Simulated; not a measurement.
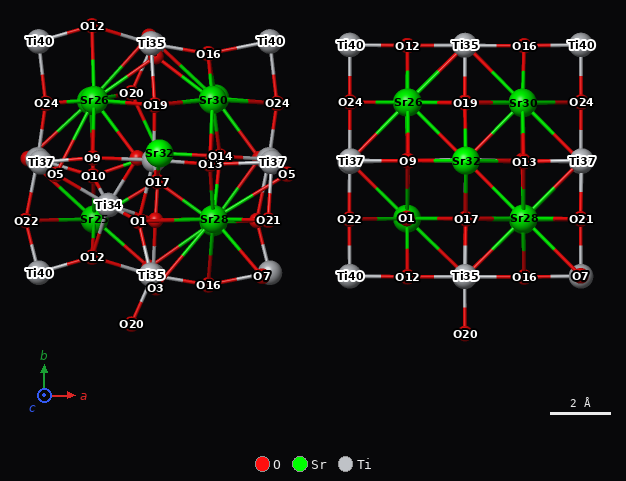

Two geometries of a defect cell of composition O₂₄Sr₈Ti₈, drawn at one scale. One is the start of a relaxation, the other its converged end. The picture is a ball-and-stick view of the atoms within 5.8 Å of the atom that moves most (axes of the cell of the calculation (origin shifted)), seen along the c axis.

Computed with DFT, PBEsol, PAW, plane waves. (plane-wave cutoff 420 eV; k-point mesh 1 × 1 × 1; mesh shifted by (0.25, 0.25, 0.25); no spin polarisation; atoms relaxed in a fixed cell; force threshold 0.03 eV/Å; at most 80 steps)

Q: Which of the two is the end point?

A: The left one is the relaxed one. The energy falls by 23.046 eV per cell of the calculation in 26 geometry steps. Largest force component: 15 eV/Å at the start, 0.021 eV/Å at the end. The atom that moves furthest is a Ti atom (2.45 Å along [−1 −1 1]). By element the largest moves are Ti 2.45 Å, O 1.90 Å, Sr 1.57 Å. The cell stays as it was. Some distances before and after: Sr–Ti 3.380 → 6.224 Å, O–Ti 1.907 → 4.178 Å, O–Ti 4.355 → 2.101 Å, O–Ti 1.988 → 4.188 Å. New near contacts form: O–Sr (3.89 → 2.90 Å), O–Sr (3.93 → 2.83 Å), O–Sr (3.95 → 2.37 Å), O–Ti (3.37 → 2.10 Å). Near contacts open: O–Sr (2.73 → 3.57 Å), O–Sr (2.73 → 3.73 Å), O–Sr (2.74 → 3.97 Å), O–Sr (2.75 → 4.21 Å). Bond angles that change, for instance: O–Ti–O 177.8° → 103.7°, Ti–O–Ti 179.8° → 111.6°, Ti–O–Ti 179.4° → 111.3°.

Limits of the set-up: the periodic images lie only 7.8 Å apart, so the values are limited by the cell's size.

Timing: the PBEsol relaxation behind this (40 atoms in its input) took 17 s of wall time on one NVIDIA GB300 GPU, with 8 threads of Arm Neoverse V2. Launch command: `dft run in.yaml --threads 8 --pin off --max-ram 118750MiB --runs-dir r --events-out ev --progress --plain --backend cuda --devices 0,`. The host was shared, so the time is rough. The program was a development build.
